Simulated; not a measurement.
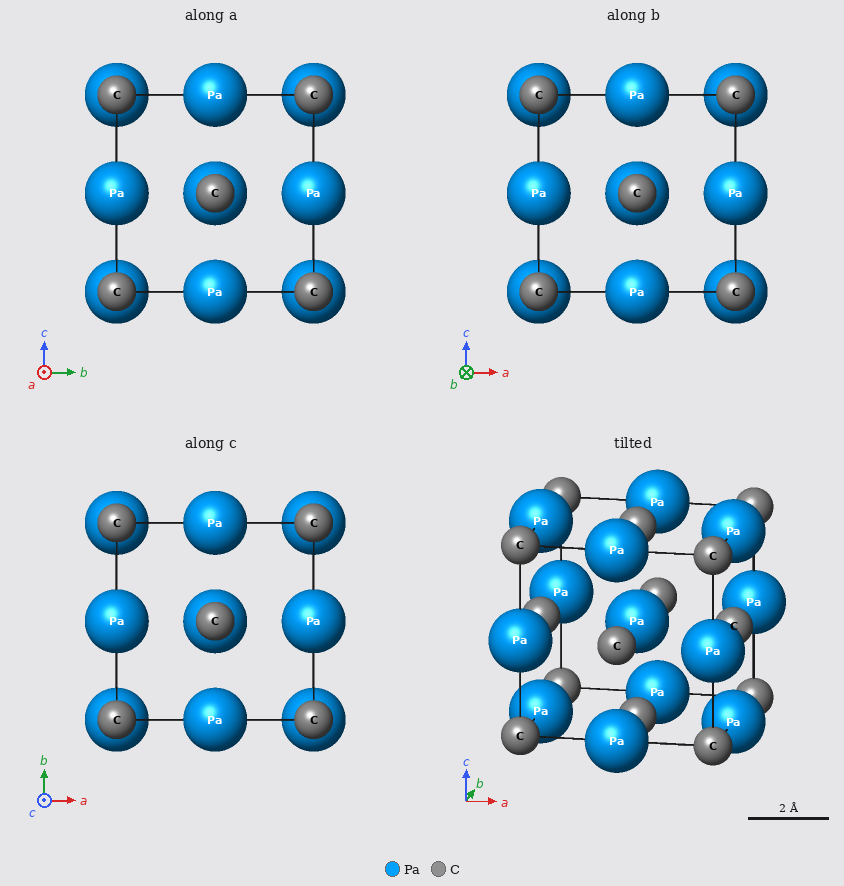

Spheres-only representation of a periodic structure, projected along the a axis, along the b axis, along the c axis and slightly off an axis. The box is the conventional unit cell; atoms on or close to its faces, edges and corners are drawn wherever they repeat.

Lattice parameters: a = 4.968 Å, b = 4.968 Å, c = 4.968 Å, α = 90.00°, β = 90.00°, γ = 90.00°. Put a along x and b in the xy plane.

> Reconstruct the structure as a POSCAR file.

```
Pa C
1.0
     4.968    0.000    0.000
     0.000    4.968    0.000
     0.000    0.000    4.968
Pa C
4 4
Direct
  0.5000 0.0000 0.0000
  0.5000 0.5000 0.5000
  0.0000 0.0000 0.5000
  0.0000 0.5000 0.0000
  0.0000 0.0000 0.0000
  0.0000 0.5000 0.5000
  0.5000 0.0000 0.5000
  0.5000 0.5000 0.0000
```

Starting structure: a structure type filled with these elements by a generator (whether the compound takes this form wasn't checked). The cell was then strained or its atoms displaced on purpose. A calculation with the program used it as input.

At this level of theory the cell isn't at rest (compressed, at 7 GPa), so its distances can differ from those at equilibrium, the more so the softer the solid.

Time and hardware: a run of the PBEsol single point behind this (2 atoms in its input) took 4 s on 4 threads (processor not recorded). Command: `dft run input.yaml --threads 4 --pin off --max-ram 4096MiB --backend cpu --events-out ev --progress --plain --runs-dir out`. The program was a development build.
